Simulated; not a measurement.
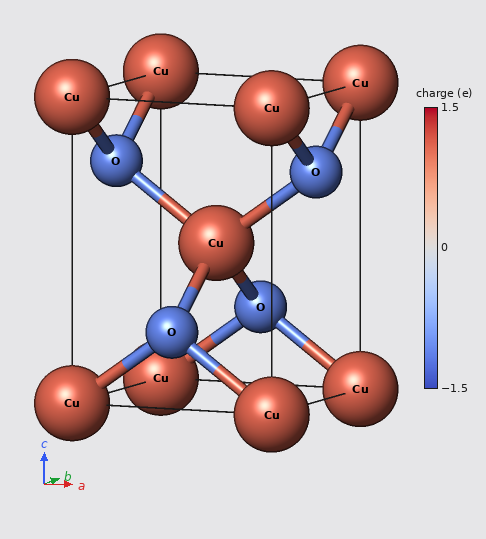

Figure: ball-and-stick view slightly off an axis. The parallelepiped is the simulation cell. The atoms of this CuO cell are coloured by their Bader charge.

Setup: DFT, PAW plane waves, r2SCAN; a kinetic-energy cutoff of 500 eV, a 7×7×5 grid in reciprocal space, Fermi-Dirac smearing of 0.1 eV, collinear spins. The state is ferromagnetic.

> What charges do the elements carry?

Most positive: Cu; most negative: O. Charges: about Cu +1.1 e; O -1.1 e.

Provenance: a generated cell, made by putting these elements into a known structure type (the compound may or may not exist in this form); not relaxed. It went into a calculation with the program.

At this level of theory the cell isn't at rest (stretched, at -8 GPa), so its distances can differ from those at equilibrium, the more so the softer the solid, and its magnetic state may change on relaxation.

Timing: the run behind this (4 atoms in its input) took 70 s on one thread (processor not recorded). The program was a development build.
